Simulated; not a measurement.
```xyz
4
Lattice="4.0400 0.0000 0.0000 -2.0200 3.4641 0.0000 0.0000 0.0000 34.5600" Properties=species:S:1:pos:R:3 pbc="T T T"
Se    0.0000    2.3134    8.9935
In    2.0200    3.4601   10.2927
In    2.0200    3.4601   13.0872
Se    0.0000    2.3134   14.3863
```

The calculation used DFT PBE+D3(BJ), scalar-relativistic, plane waves, PAW.

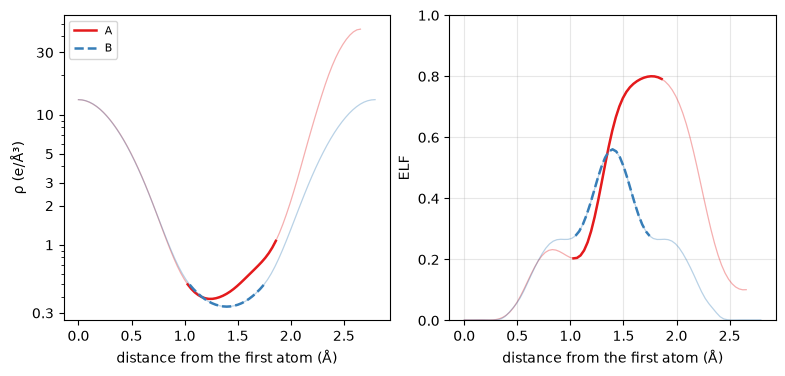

InSe. Valence pseudo-density and ELF along straight lines between neighbouring atoms. Thin, pale parts lie inside the atomic spheres.

The density is the valence pseudo-density of a PAW calculation; it isn't the true density close to the nuclei.

Which curve belongs to which contact (In–In and In–Se)? The first atom named is at distance zero.

Curve A: In–Se (2.66 Å): ρ is about 0.4 e/Å³ halfway; the ELF is about 0.50 at the midpoint. Curve B: In–In (2.79 Å): the density is about 0.34 e/Å³ at the midpoint; the ELF reaches about 0.55 near the midpoint.

The PBE+D3(BJ) relaxation behind this (4 atoms in its input) took 26 s (wall time) on 4 threads of Intel Xeon 6975P-C (Granite Rapids), with a peak memory of 1.1 GiB. The host was shared with other jobs. The program was a development build.
